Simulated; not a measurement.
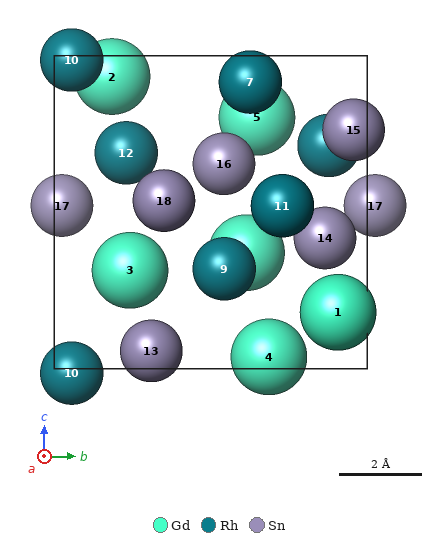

*The structure (spheres-only view of the cell of the calculation, along the a axis; atoms are numbered from 1 in the order of the input). An atom can appear more than once, as a periodic image.*

**Density-of-states calculation, with input and output: GdSnRh (part 1 of 2)**

GdSnRh (disordered cell, 18 atoms in the cell), computed with DFT PBE, scalar-relativistic, plane waves, PAW, spin-polarised.

It belongs to a series of runs on one base structure; here: the glass on a finer mesh. Figures and captions count atoms from 1; the log counts them from 0 in places.

Input file
```yaml
crystal:
  lattice:
    - [7.6609966125, 0.0, 0.0]
    - [0.0, 7.6609966125, 0.0]
    - [0.0, 0.0, 7.6609966125]
  atoms:
    - { symbol: Gd, position: [0.9583076413, 0.906929046, 0.1803289811], spin: 7.73 }
    - { symbol: Gd, position: [0.2627350492, 0.1850006076, 0.9332858341], spin: 7.53 }
    - { symbol: Gd, position: [0.5460139964, 0.2425089446, 0.3144595064], spin: 7.66 }
    - { symbol: Gd, position: [0.5755792342, 0.6860061425, 1.0379245259], spin: 7.6 }
    - { symbol: Gd, position: [0.2149064299, 0.6478643495, 0.8027307351], spin: 7.61 }
    - { symbol: Gd, position: [0.2772011296, 0.6146193723, 0.370736472], spin: 7.64 }
    - { symbol: Rh, position: [0.8890196841, 0.6267804567, 0.915635302] }
    - { symbol: Rh, position: [0.4708424849, 0.8778780884, 0.7132319166] }
    - { symbol: Rh, position: [0.7498001011, 0.5434423676, 0.3191937208] }
    - { symbol: Rh, position: [0.6105093002, 0.0563868104, -0.0139337026] }
    - { symbol: Rh, position: [-0.004215017, 0.7292475172, 0.5206548908] }
    - { symbol: Rh, position: [0.4583751608, 0.2304692419, 0.6895784166] }
    - { symbol: Sn, position: [0.8669085436, 0.310457468, 0.0570401307] }
    - { symbol: Sn, position: [0.6478750753, 0.8651351177, 0.4176510661] }
    - { symbol: Sn, position: [0.8597790029, 0.9564451146, 0.7630598525] }
    - { symbol: Sn, position: [0.6007019181, 0.5425307876, 0.6546853] }
    - { symbol: Sn, position: [0.2131365149, 0.0250450815, 0.5213335432] }
    - { symbol: Sn, position: [0.9614367489, 0.350823071, 0.5370620032] }
basis:
  ecutwfc: 420
kpoints:
  mp_grid: { grid: [2, 2, 2] }
hamiltonian:
  xc: pbe
scf:
  occupations: { method: gaussian, width: 0.05 }
  lower_state_search: "off"
  n_extra_bands: 126
output:
  forces: true
  stress: true
  eigenvalues: true
  populations: true
  dos: { projected: true, de: 0.05 }
  bader: true
  write_density: true
  write_potential: true
  elf: true
  volumetric_format: npy
magnetization:
  spin_polarized: true
checkpoint:
  read: start.run
  write: ck
  compress: false
  write_wavefunctions: false
  write_every: 100000
```

Machine: 8 threads of Arm Neoverse V2, 24 GiB of memory available, shared host.

Launched with:
```bash
dft run input.yaml --threads 8 --pin off --max-ram 14336MiB --backend cpu --events-out ev --progress --plain --runs-dir out
```

What the program printed
```
Warning: checkpoint.read: spin seed differs: saved b9850d039a15…, current e3c680131126…; the loaded state replaces the seed-built initial guess (but the starting_ns of a DFT+U solve that opens without the state's occupation matrices), so the run may converge into the producing seed's basin, or, where the symmetry group that follows from this deck's starting moments and starting_ns does not hold the saved magnetisation, lose that magnetisation at its first build. Where atoms have moved since the state was saved, this difference can also decide whether moments are moved with them. A self-consistent run of this deck without the state starts from its starting moments and, under a DFT+U term, its starting_ns
Gd: projections on atomic orbitals take those of the free atom [Kr 4d10] 4f7 5s2 5p6 5d1 6s2, of charge +0.00 (hamiltonian.pseudopotentials.projection_atoms); the dataset's partial waves leave at most 2.5e-4 of an orbital's norm unspanned inside its sphere
scf.n_extra_bands = 126 over 147 filled bands (N_el = 294.0): the run solves 273 bands
Engine: dft, aarch64-unknown-linux-gnu
Pseudopotentials: kind: paw
Pseudopotential: Gd, paw, valence charge 18, recommended cutoff 420 eV (normal), Gd.paw
Pseudopotential: Rh, paw, valence charge 17, recommended cutoff 420 eV (normal), Rh.paw
Pseudopotential: Sn, paw, valence charge 14, recommended cutoff 420 eV (normal), Sn.paw
Functional definition: PBE
  parameter kappa = 0.804
  parameter beta = 0.06672455060314922
  exchange = pbe_x(kappa = kappa, mu = beta*pi^2/3)
  correlation = pbe_c(beta = beta)
Crystal: 18 atoms, lattice volume = 449.631 Å³
Basis set: ecut = 420 eV, 8733 PW (Γ), exchange–correlation on 108×108×108 points (8 copies of the dense FFT grid, shifted against one another)
Bands: 273, of which v1, the nominal top of the filled ones, is band 147 counted from 1 (146 counted from 0)
Symmetry: 1 space group operations
Space group: P1 (ITA 1), of the structure as read, at distance tolerance 7.7e-5 Å
Magnetic group: BNS 1.1 (UNI 1), of the structure as read, at distance tolerance 7.7e-5 Å
k-points: 8
Non-local potential: Gd, projectors of the file, l = 0: 3, l = 1: 2, l = 2: 2, l = 3: 3
Non-local potential: Rh, projectors of the file, l = 0: 3, l = 1: 2, l = 2: 2, l = 3: 1
Non-local potential: Sn, projectors of the file, l = 0: 2, l = 1: 2, l = 2: 2, l = 3: 2
PAW form: soft (Blöchl's): semilocal exchange-correlation on the pseudo side does not see the compensation charge
PAW one-centre angular grid: Gd, 590 points (default); XC on 64 Gauss nodes
PAW one-centre angular grid: Rh, 590 points (default); XC on 64 Gauss nodes
PAW one-centre angular grid: Sn, 590 points (default); XC on 64 Gauss nodes
Initial density: read from a saved state, or passed on in memory by an earlier SCF of this step, an earlier step, the calling program or the single point that the run made first
Stability of the state it starts from, as read at its close in the collinear treatment: not read negative (Ritz values of 1 − χ₀K, real part plus size of imaginary part, from 1.0 to 1.1, by its mixing steps under no symmetry); its run was given moments
Starting moments: Σ|m| = 45.77 μB on 6 of 18 sites; this step starts from the density that it was given
Initial wavefunctions: pseudopotential atomic-orbital guess
Functional: x = pbe(κ = 0.804, μ = 0.2195149727645171), c = pbe(β = 0.06672455060314922)
iter 1 solved again at ethr=2.62e-4 eV; its pass at ethr=3.10e-3 eV (dr2=7.72e-1 eV) is discarded
SCF iter   1: F=—  HF=-130562.968381 eV  |F-HF|=—  |Δ(HF+E_count)|=         —  Δρ=7.72e-3 (↑6.21e-3 ↓7.72e-3)  dr2=7.70e-1  dr2_m=5.39e-2  M=43.221 μB ∫|m|=43.863 μB  β_m=0.30  ethr=2.62e-4  ⟨swp⟩=11.0  Hψ=25630  notcnv=0  defer=4
preconditioner: auto → Kerker (q_TF=auto, 2.542 Å⁻¹)  [metal: Δε(μ)=0.007 eV  Ē_g=17.763 eV  σ=0.050 eV  W_gap=0.08  n_scr=122 (ndim 8)  ℏωp=26.8 eV  f_vac=0.002  D(μ)=11.68/eV (n_scr^D=80)]
spin=Collinear: Kerker preconditioning applied to the charge; magnetization (m = ρ↑ − ρ↓) channel mixes plain (no charge-response kernel on spin).
SCF iter   2: F=—  HF=-130562.931390 eV  |F-HF|=—  |Δ(HF+E_count)|=   3.70e-2  Δρ=4.57e-3 (↑4.57e-3 ↓4.52e-3)  dr2=3.48e-1  dr2_m=1.78e-2  M=43.307 μB ∫|m|=43.952 μB  β_m=0.40  ethr=2.62e-4  ⟨swp⟩=2.5  Hψ=5984  notcnv=0  defer=852
SCF iter   3: F=—  HF=-130562.918501 eV  |F-HF|=—  |Δ(HF+E_count)|=   1.29e-2  Δρ=3.94e-3 (↑2.80e-3 ↓3.94e-3)  dr2=2.66e-1  dr2_m=1.44e-2  M=43.154 μB ∫|m|=43.766 μB  β_m=0.45  ethr=1.18e-4  ⟨swp⟩=2.6  Hψ=4850  notcnv=0  defer=946
SCF iter   4: F=—  HF=-130562.903741 eV  |F-HF|=—  |Δ(HF+E_count)|=   1.48e-2  Δρ=1.50e-3 (↑1.02e-3 ↓1.50e-3)  dr2=5.36e-2  dr2_m=1.58e-3  M=43.134 μB ∫|m|=43.727 μB  β_m=0.45  ethr=9.04e-5  ⟨swp⟩=2.4  Hψ=5147  notcnv=0  defer=1223
SCF iter   5: F=—  HF=-130562.903008 eV  |F-HF|=—  |Δ(HF+E_count)|=   7.33e-4  Δρ=1.00e-3 (↑7.84e-4 ↓1.00e-3)  dr2=1.84e-2  dr2_m=7.57e-4  M=43.094 μB ∫|m|=43.684 μB  β_m=0.64  ethr=1.82e-5  ⟨swp⟩=2.0  Hψ=4380  notcnv=0  defer=1269
SCF iter   6: F=—  HF=-130562.906358 eV  |F-HF|=—  |Δ(HF+E_count)|=   3.35e-3  Δρ=1.26e-3 (↑5.15e-4 ↓1.26e-3)  dr2=1.90e-2  dr2_m=9.13e-4  M=43.063 μB ∫|m|=43.647 μB  β_m=0.49  ethr=6.27e-6  ⟨swp⟩=2.0  Hψ=5536  notcnv=0  defer=1269
SCF iter   7: F=—  HF=-130562.904064 eV  |F-HF|=—  |Δ(HF+E_count)|=   2.29e-3  Δρ=3.32e-4 (↑2.14e-4 ↓3.32e-4)  dr2=2.10e-3  dr2_m=7.43e-5  M=43.050 μB ∫|m|=43.625 μB  β_m=0.58  ethr=6.27e-6  ⟨swp⟩=2.0  Hψ=5444  notcnv=0  defer=1269
SCF iter   8: F=—  HF=-130562.904230 eV  |F-HF|=—  |Δ(HF+E_count)|=   1.66e-4  Δρ=2.02e-4 (↑1.48e-4 ↓2.02e-4)  dr2=8.05e-4  dr2_m=3.06e-5  M=43.042 μB ∫|m|=43.612 μB  β_m=0.62  ethr=7.14e-7  ⟨swp⟩=2.0  Hψ=4709  notcnv=0  defer=1269
SCF iter   9: F=—  HF=-130562.904368 eV  |F-HF|=—  |Δ(HF+E_count)|=   1.38e-4  Δρ=2.18e-4 (↑7.77e-5 ↓2.18e-4)  dr2=5.81e-4  dr2_m=3.29e-5  M=43.035 μB ∫|m|=43.599 μB  β_m=0.56  ethr=2.74e-7  ⟨swp⟩=2.0  Hψ=4486  notcnv=0  defer=1269
SCF iter  10: F=—  HF=-130562.904365 eV  |F-HF|=—  |Δ(HF+E_count)|=   3.28e-6  Δρ=1.09e-4 (↑5.18e-5 ↓1.09e-4)  dr2=1.71e-4  dr2_m=7.81e-6  M=43.037 μB ∫|m|=43.603 μB  β_m=0.52  ethr=1.98e-7  ⟨swp⟩=2.1  Hψ=4089  notcnv=0  defer=1269
SCF iter  11: F=—  HF=-130562.904359 eV  |F-HF|=—  |Δ(HF+E_count)|=   6.27e-6  Δρ=5.78e-5 (↑4.39e-5 ↓5.78e-5)  dr2=6.33e-5  dr2_m=1.75e-6  M=43.035 μB ∫|m|=43.600 μB  β_m=0.51  ethr=5.81e-8  ⟨swp⟩=2.0  Hψ=4359  notcnv=0  defer=1269
SCF iter  12: F=—  HF=-130562.905169 eV  |F-HF|=—  |Δ(HF+E_count)|=   8.10e-4  Δρ=3.91e-5 (↑2.44e-5 ↓3.91e-5)  dr2=2.87e-5  dr2_m=6.74e-7  M=43.034 μB ∫|m|=43.599 μB  β_m=0.50  ethr=2.15e-8  ⟨swp⟩=2.0  Hψ=4412  notcnv=0  defer=1355
SCF iter  13: F=—  HF=-130562.905170 eV  |F-HF|=—  |Δ(HF+E_count)|=   5.87e-7  Δρ=2.14e-5 (↑1.05e-5 ↓2.14e-5)  dr2=6.16e-6  dr2_m=4.23e-7  M=43.034 μB ∫|m|=43.599 μB  β_m=0.69  ethr=9.78e-9  ⟨swp⟩=2.0  Hψ=4760  notcnv=0  defer=1355
SCF iter  14: F=—  HF=-130562.905171 eV  |F-HF|=—  |Δ(HF+E_count)|=   1.22e-6  Δρ=2.03e-5 (↑1.14e-5 ↓2.03e-5)  dr2=7.08e-6  dr2_m=2.17e-7  M=43.034 μB ∫|m|=43.599 μB  β_m=0.69  ethr=2.09e-9  ⟨swp⟩=2.0  Hψ=4883  notcnv=0  defer=1355
SCF iter  15: F=—  HF=-130562.905170 eV  |F-HF|=—  |Δ(HF+E_count)|=   4.45e-7  Δρ=6.00e-6 (↑3.97e-6 ↓6.00e-6)  dr2=9.88e-7  dr2_m=2.09e-8  M=43.033 μB ∫|m|=43.598 μB  β_m=0.77  ethr=2.09e-9  ⟨swp⟩=2.0  Hψ=4289  notcnv=0  defer=1355
SCF iter  16: F=—  HF=-130562.905170 eV  |F-HF|=—  |Δ(HF+E_count)|=   1.01e-7  Δρ=7.73e-6 (↑3.29e-6 ↓7.73e-6)  dr2=8.14e-7  dr2_m=3.17e-8  M=43.033 μB ∫|m|=43.598 μB  β_m=0.64  ethr=3.36e-10  ⟨swp⟩=2.0  Hψ=4701  notcnv=0  defer=1355
SCF iter  17: F=—  HF=-130562.905170 eV  |F-HF|=—  |Δ(HF+E_count)|=   8.17e-8  Δρ=5.07e-6 (↑1.90e-6 ↓5.07e-6)  dr2=3.48e-7  dr2_m=1.80e-8  M=43.033 μB ∫|m|=43.598 μB  β_m=0.66  ethr=2.77e-10  ⟨swp⟩=2.0  Hψ=4623  notcnv=0  defer=1355
SCF iter  18: F=—  HF=-130562.905170 eV  |F-HF|=—  |Δ(HF+E_count)|=   1.49e-8  Δρ=4.73e-6 (↑1.99e-6 ↓4.73e-6)  dr2=2.91e-7  dr2_m=1.25e-8  M=43.033 μB ∫|m|=43.598 μB  β_m=0.48  ethr=1.18e-10  ⟨swp⟩=2.0  Hψ=4852  notcnv=0  defer=1355
SCF iter  19: F=-130562.905170 eV  HF=-130562.905170 eV  |F-HF|=4.38e-9  |Δ(HF+E_count)|=   3.63e-8  Δρ=6.83e-7 (↑6.83e-7 ↓6.78e-7)  dr2=1.06e-8  dr2_m=4.81e-10  M=43.033 μB ∫|m|=43.598 μB  ethr=3.40e-11  ⟨swp⟩=15.4  Hψ=34664  notcnv=0
SCF 1 converged in 19 iterations: F = -130562.905170 eV  dr2 = 1.06e-8
  greatest PAW one-centre occupation: 1.000 electrons in one spin orbital (limit 2), on the Rh atom at site 9 (counted from 0), in its partial waves of l = 0
```

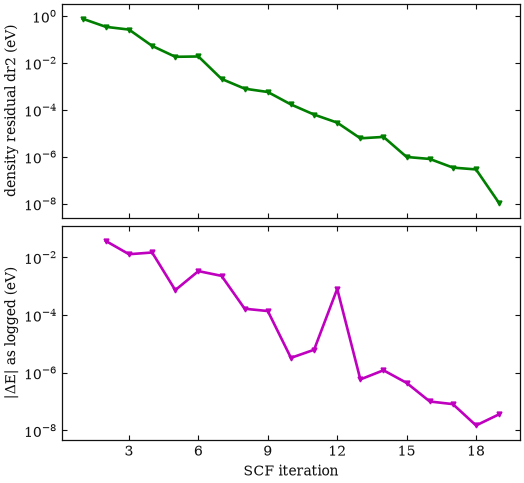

*Convergence of the self-consistent field: density residual dr2 and size of the energy change against the SCF iteration.*

The residual falls almost steadily, with no more than small rises.

```
SCF converged after 19 iterations
Magnetization: 43.0334 μB (168.5167 up, 125.4833 down)
Absolute magnetization: 43.5929 μB (∫|ρ↑−ρ↓|, with the PAW one-centre terms)
Spin contamination: 0.2608 ħ² per cell (⟨S²⟩ above its minimum at these occupations)
Per-site moments (μB) at R_I (Å): [(6.959179076654413, 1.2190073190135087), (6.814434232898603, 0.9980094732566022), (6.959549337723391, 1.148631030725936), (6.895676660693512, 1.07958823818394), (6.8867736293525255, 1.0919449250476414), (6.911544226225476, 1.0707780101566908), (-0.02034098699217742, 1.07958823818394), (-0.0050279895384830265, 1.0895498600055185), (-0.0055268633715688876, 1.1108709549394358), (-0.0020595554800733637, 1.1031434037208805), (-0.023697085348126815, 1.0707780101566908), (-0.02456135579095475, 0.9980094732566022), (-0.007623721974812752, 1.0971925585027704), (-0.004814354456847268, 1.0895498600055185), (-0.008231774868529279, 1.1031434037208805), (-0.0052839497187334794, 1.0894851619945038), (-0.0172725423686878, 1.1168184447385496), (-0.007160885296083781, 1.1365990810010533)]
Free energy (F): -130562.905170 eV
Harris-Foulkes:  -130562.905170 eV  (|F-HF|=4.38e-9)
Internal energy: -130562.891633 eV  (E = F + TS)
E sigma→0 (E₀):  -130562.898402 eV
Entropy (-TS):   -0.013537 eV (-0.752 meV/atom)
Fermi energy:    13.208224 eV
--- Per-component energies (eV) ---
  E_band       = -1746.136203
  E_kinetic    = 6992.969033
  E_local      = -34368.862193  (includes V_loc(G=0)·N_el)
  E_nonlocal   = 3703.740563
  E_hartree    = 15054.951050
  E_xc         = -5023.143913
  E_vxc        = -3762.067720  (∫ρ·V_xc dr)
  E_paw        = -85062.282565  (= ΣΔE_a)
  E_vpaw       = -4421.814212  (= ΣTr[D̂ρ^β])
  E_aug_tail   = 0.005308  (compensation charges beyond the density's cutoff)
  E_ewald      = -31860.268916
  E_smearing   = -0.013537  (= −TS)
  E_closure    = -0.000000  (closes the sum)
  Σ components = -130562.905170   (vs F -130562.905170, Δ=0.00e0)
--- Forces (eV/Å), atoms counted from 1 ---
  atom   1  Gd     0.01115224     0.01428594    -0.21608650
  atom   2  Gd    -0.35260188    -0.30423782     0.50551525
  atom   3  Gd    -0.13417746    -0.15696809     0.23407664
  atom   4  Gd    -0.08498422     0.29807814     0.10857463
  atom   5  Gd    -0.46670303     0.03686445     0.07651185
  atom   6  Gd     0.14843419    -0.17503775    -0.39611616
  atom   7  Rh     0.06098071    -0.21879692    -0.12822665
  atom   8  Rh     0.08960711    -0.22231561     0.04553801
  atom   9  Rh     0.25565162    -0.26843657    -0.18511826
  atom  10  Rh     0.04492307     0.58648473     0.55797489
  atom  11  Rh    -0.17448607     0.05575425     0.29020968
  atom  12  Rh     0.11227724     0.35996064    -0.51939264
  atom  13  Sn     0.15108616     0.05974725    -0.01423081
  atom  14  Sn    -0.22220332    -0.03747982     0.03177465
  atom  15  Sn    -0.05088805     0.10177783    -0.09260490
  atom  16  Sn     0.73472966    -0.08351573    -0.10601844
  atom  17  Sn     0.01853624    -0.15930082    -0.39739936
  atom  18  Sn    -0.14126960     0.11313745     0.20505604
  max |Σ_I F_I| component: 6.46e-5 eV/Å
--- Stress (GPa, compression-positive) ---
        1.298602      -0.435405      -1.510361
       -0.435405      -1.390450      -0.257124
       -1.510361      -0.257124       0.668743
  P = ⅓ Tr σ = 0.1923 GPa (1.923 kbar)
--- Band table (eV; the first three rows and the last of 16) ---
  k-point 0 ↑: bands = ["-64.9317", "-64.8537", "-64.8534", "-64.8276", "-64.8065", "-64.5534", "-33.0619", "-33.0165", "-32.9239", "-32.8749", ... 63 levels left out ..., "-7.8246", "-7.8156", "-7.7986", "-7.7480", "-7.7333", "3.7511", "5.2742", "5.6729", "5.7590", "6.3115", "6.5876", "8.4067", "8.4104", "8.4306", "8.4419", "8.4538", "8.4660", "8.4738", "8.5397", "8.5479", "8.5717", "8.5815", "8.5903", "8.6101", "8.6165", "8.6291", "8.6304", "8.6334", "8.6394",
      "8.6508", "8.6661", "8.6683", "8.6815", "8.6912", "8.6959", "8.7008", "8.7127", "8.7288", "8.7473", "8.7736", "8.7924", "8.8085", "8.8224", "8.8304", "8.8336", "8.8604", "8.8718", "8.9170", "8.9398", "8.9586", "8.9793", "8.9872", "8.9942", "9.0000", "9.2705", "9.3232", "9.3960", "9.4462", "9.7300", "9.7755", "9.8088", "9.9120", "10.0131", "10.0988", "10.1652", "10.2826", "10.3235", "10.3775", "10.5188",
      "10.5877", "10.6883", "10.7764", "10.8132", "10.9150", "10.9870", "11.0340", "11.0536", "11.2031", "11.2645", "11.3657", "11.3697", "11.3978", "11.5067", "11.6101", "11.7095", "11.7786", "11.9056", "11.9589", "12.0149", "12.1300", "12.2364", "12.3667", "12.4747", "12.5714", "12.8773", "13.0153", "13.4040", "13.6340", "13.7474", "13.8860", "14.0036", "14.1097", "14.3286", "14.4500", "14.6776", "14.8801", "14.9321", "15.0088", "15.2996",
      "15.3623", "15.4145", "15.5135", "15.8022", "15.8908", "15.9471", "16.1430", "16.2228", "16.3184", "16.4375", "16.4914", "16.6125", "16.6736", "16.8051", "17.1552", "17.2398", "17.3835", "17.4828", "17.6354", "17.8282", "17.9463", "18.0236", "18.1794", "18.2578", "18.6684", "18.8875", "18.9788", "19.1646", "19.3117", "19.5389", "19.7830", "20.0199", "20.2790", "20.4826", "20.5592", "20.6865", "20.9364", "21.0422", "21.1569", "21.5183",
      "21.5499", "21.8493", "21.9851", "22.2652", "22.2783", "22.4560", "22.6826", "22.7535", "22.9490", "23.1942", "23.3830", "23.5370", "23.6003", "23.8395", "23.8859", "24.0273", "24.2350", "24.3865", "24.5154", "24.8272", "24.9692", "25.1543", "25.2835", "25.3649", "25.4776", "25.6753", "25.8384", "25.9338", "26.0456", "26.1655", "26.2877", "26.4642", "26.6027", "26.7910", "27.0761", "27.2980", "27.3945", "27.4167", "27.5232", "27.8970",
      "28.0327", "28.1441", "28.2838", "28.5658", "28.6587", "28.7322", "28.8377", "28.9266", "28.9510", "29.1599", "29.2647"]
```

Timing: the PBE single point behind this (18 atoms in its input) needed 54 s on 8 threads of Arm Neoverse V2. The machine was shared with other jobs. The program was a development build.
